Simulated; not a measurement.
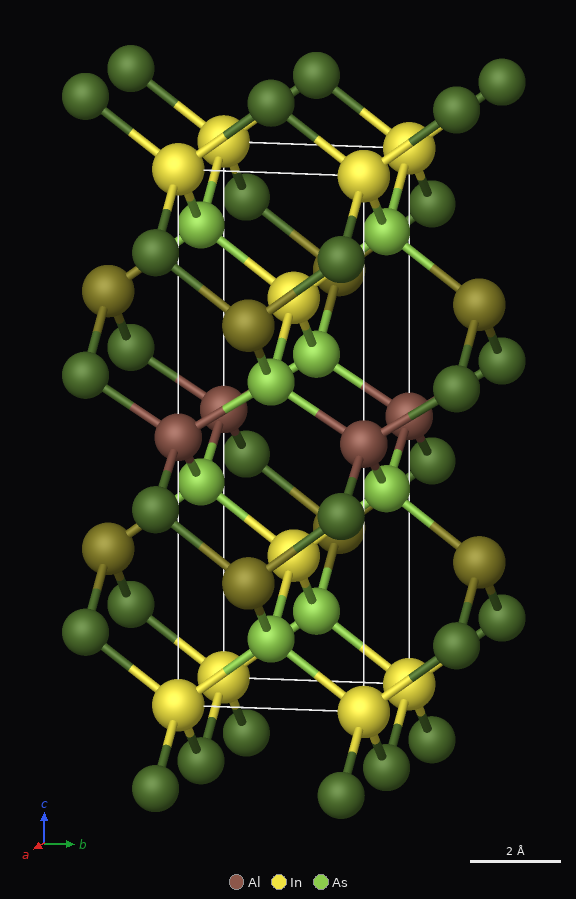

Shown here is a ball-and-stick view of the crystal, taken slightly off an axis. One simulation cell is framed, with atoms on its boundary repeated. Outside the box, the atoms bonded to those within are drawn, in fainter colours.

Input file:
```yaml
crystal:
  lattice:
    - [4.2856966037, 0.0, 0.0]
    - [0.0, 4.2856966037, 0.0]
    - [0.0, 0.0, 12.1589106322]
  atoms:
    - { symbol: Al, position: [0.0, 0.0, 0.5] }
    - { symbol: In, position: [0.0, 0.0, 0.0] }
    - { symbol: In, position: [0.5, 0.5, 0.2595167556] }
    - { symbol: In, position: [0.5, 0.5, 0.7404832444] }
    - { symbol: As, position: [0.5, 0.0, 0.8702296102] }
    - { symbol: As, position: [0.0, 0.5, 0.1297703898] }
    - { symbol: As, position: [0.5, 0.0, 0.3906408343] }
    - { symbol: As, position: [0.0, 0.5, 0.6093591657] }
basis:
  ecutwfc: 420
kpoints:
  mp_grid: { grid: [10, 10, 4] }
  band_path:
    path:
      - [[0.0, 0.0, 0.0], [0.0, 0.5, 0.0], [0.5, 0.5, 0.0], [0.0, 0.0, 0.0], [0.0, 0.0, 0.5], [0.0, 0.5, 0.5], [0.5, 0.5, 0.5], [0.0, 0.0, 0.5]]
      - [[0.0, 0.5, 0.0], [0.0, 0.5, 0.5]]
      - [[0.5, 0.5, 0.0], [0.5, 0.5, 0.5]]
    npoints: 14
hamiltonian:
  xc: pbe
scf:
  occupations: { method: gaussian, width: 0.1 }
  n_extra_bands: 20
output:
  forces: true
  stress: true
  eigenvalues: true
  populations: true
  dos: { projected: true, de: 0.02, nscf_kmesh: { grid: [12, 12, 5] } }
  bader: true
```
Run as:
```sh
dft run input.yaml --threads 1 --pin off --max-ram 2560MiB --backend cpu --events-out ev --progress --plain --runs-dir out
```

Calculation details: unnamed code, DFT PBE, scalar-relativistic, plane waves, PAW; an energy cutoff of 420 eV, a 10×10×4 sampling of the Brillouin zone, Gaussian smearing of 0.1 eV, no spin polarisation.

> State the Bader charges by element.

Al +1.89 e; In +0.74 e; As -1.31 to -0.74 e.

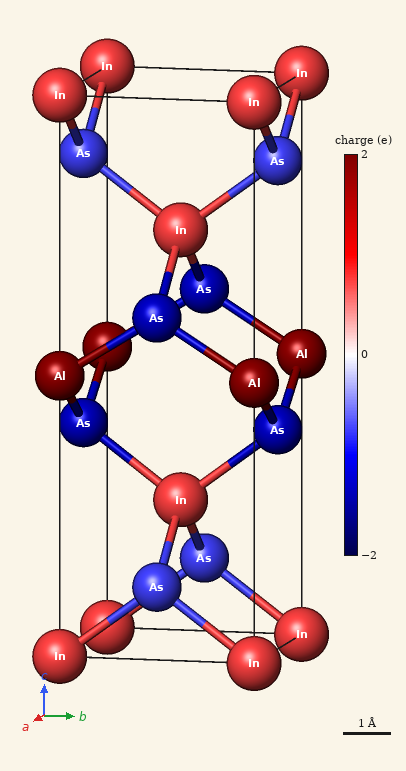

The atoms coloured by those charges.

The structure was taken from a structure type filled with these elements by a generator (whether the compound takes this form wasn't checked). Earlier steps of the study, as a rule a relaxation of our own, may have changed the cell and positions, so they can lie some per cent off the listed ones. It went into a calculation with the program.

The PBE single point behind this (8 atoms in its input) took 11 min on one thread of Intel Xeon at 2.5 GHz (Skylake/Cascade Lake), with a peak memory of 1.4 GiB. The host was shared, and the program was a development build.
